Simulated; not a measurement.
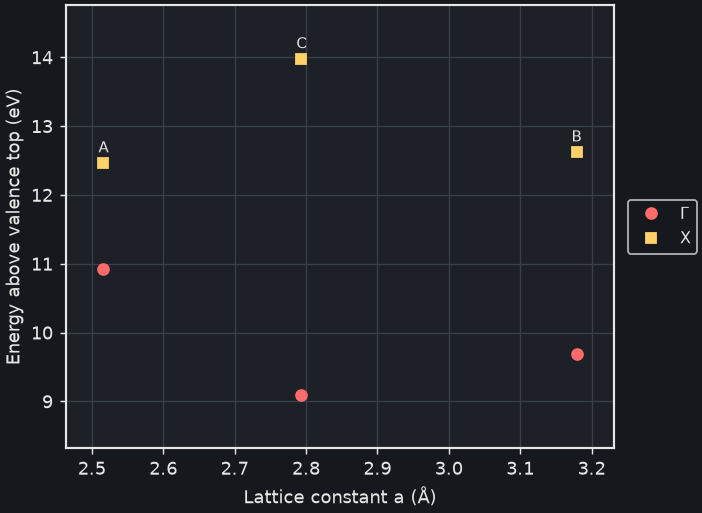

Lowest conduction level at each named k point, counted from the valence-band top at M, for three CsCl-type crystals against the lattice constant, each in a cell relaxed with r2SCAN. All by the program with PBE0, without spin-orbit coupling, no moments; potentials: built-in PAW set.

**Which letter is which compound? They are LiF, KF and NaF.**

A is LiF; B is KF; C is NaF.

**How does the value at Γ change from Li to K?**

LiF 10.93, NaF 9.10 and KF 9.68 eV: it doesn't move in one direction down the group.

| compound | a (Å) | k mesh | Γ (eV) | X (eV) |
| --- | --- | --- | --- | --- |
| LiF | 2.516 | 8×8×8 | 10.93 | 12.46 |
| NaF | 2.793 | 6×6×6 | 9.10 | 13.98 |
| KF | 3.179 | 6×6×6 | 9.68 | 12.62 |

The PAW data sets were made with another functional. The usual form of LiF is rocksalt. The usual form of NaF is rocksalt. The usual form of KF is rocksalt.

Time and hardware: 3 timed runs behind this (PBE0 single point; inputs of 2 atoms) needed 33 to 71 s of wall time each, on 2 threads of Arm Neoverse V1 or Intel Xeon at 2.5 GHz (Skylake/Cascade Lake). The hosts were shared, and the program was a development build.
